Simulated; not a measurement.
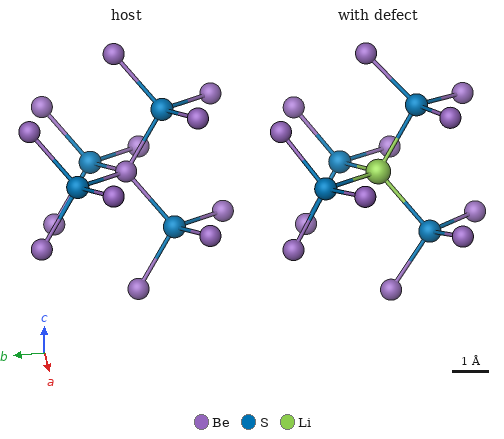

Left: perfect BeS. Right: the same region with one point defect, after relaxing the atoms in a supercell of 64 sites. The picture is a ball-and-stick view of the atoms within 3.8 Å of one point, seen from a free direction.

Theory: DFT, PBEsol, PAW, plane waves. (plane-wave cutoff 420 eV; k-point mesh 1 × 1 × 1; mesh shifted by (0.25, 0.25, 0.25); collinear spin) Fermi-Dirac smearing of 0.01 eV. The axes drawn are those of the host's conventional cell.

What kind of defect was made?

Answer. A beryllium atom is replaced by lithium.

The charge state of the cell is 0.

What does the relaxation do around it?

Answer. In the host the Be atom has 4 S at 2.09 Å; the Li atom ends with 4 S at 2.23 to 2.27 Å. Of the host's atoms, a sulfur atom moves furthest from its site, by 0.18 Å. The cell's net moment is 1.00 μB.

The PBEsol relaxation behind this (64 atoms in its input) took 3.8 s on one NVIDIA GB200 GPU, with 8 threads of Arm Neoverse V2. The machine was shared with other jobs. The program was a development build.
